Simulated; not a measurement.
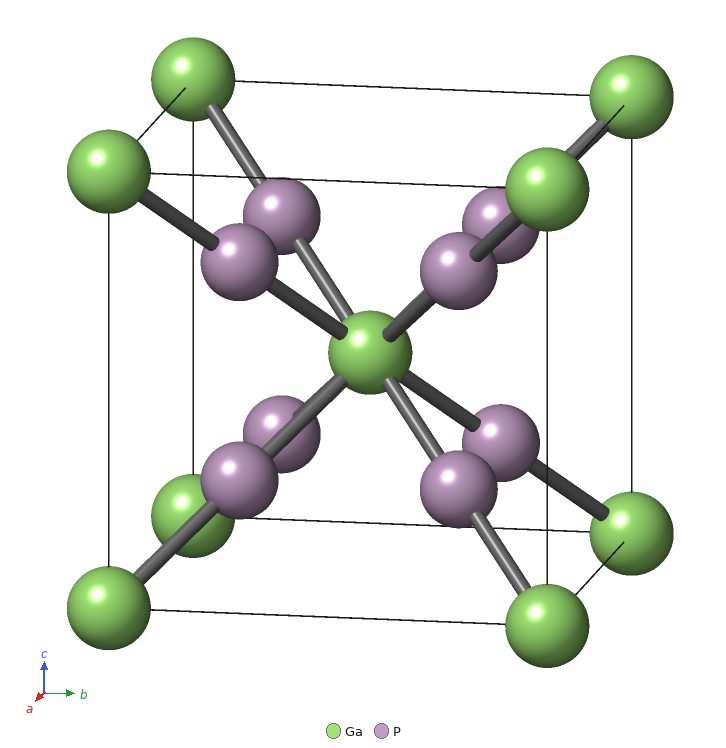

Ball-and-stick representation of a periodic structure, projected slightly off an axis. The conventional unit cell is drawn as a box. Cell: a = 5.70 Å, b = 5.70 Å, c = 5.70 Å, α = 90.00°, β = 90.00°, γ = 90.00°.

It goes back to a structure type filled with these elements by a generator (whether the compound takes this form wasn't checked). Earlier steps of the study may have refined or changed the cell and positions. It was the input of a calculation with the program.

What is this?

Answer. The structure is one of GaP$_{4}$. It belongs to space group Im-3m (No. 229) and has a body-centred cubic lattice. The cell has 10 atoms, namely 2 Ga, 8 P. The coordination shell of Ga holds eight P in a cubic arrangement at about 2.5 Å. The P atoms are each bonded to two Ga in a linear arrangement at about 2.5 Å. The bonds build a three-dimensional framework.

Results below were computed with an electronic-structure code, DFT PBE, scalar-relativistic, plane waves, PAW; the settings were E_cut = 420 eV, k-points about 0.16 Å⁻¹ apart, Gaussian smearing of 0.1 eV, no spin polarisation.

What is the electronic character?

Answer. No gap: in this calculation bands cross the Fermi level.

State the Bader charges by element.

Answer. Ga +0.78 e; P -0.19 e.

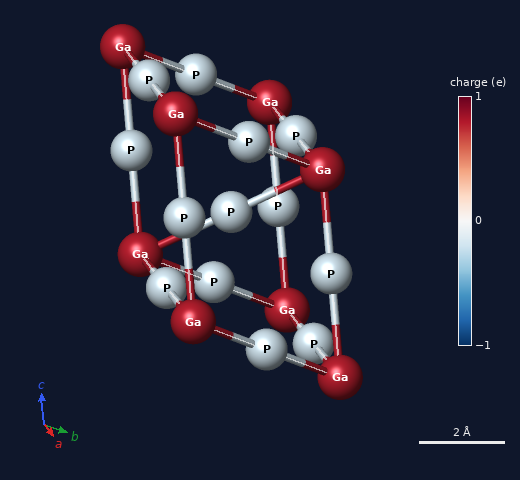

The atoms coloured by those charges. The run's cell of 5 atoms is drawn, so axes and origin can differ from the first picture.

Is the structure relaxed at this level of theory?

Answer. Yes. All forces vanish to within 0.01 eV/Å. The pressure is 0.0 GPa, close to zero.

A run of the PBE single point behind this (5 atoms in its input) took 44 s on one thread of Arm Neoverse V1, with a peak memory of 0.41 GiB. Command: `dft run input.yaml --threads 1 --pin off --max-ram 2560MiB --backend cpu --events-out ev --progress --plain --runs-dir out`. The host was shared, so the time is rough. The program was a development build.
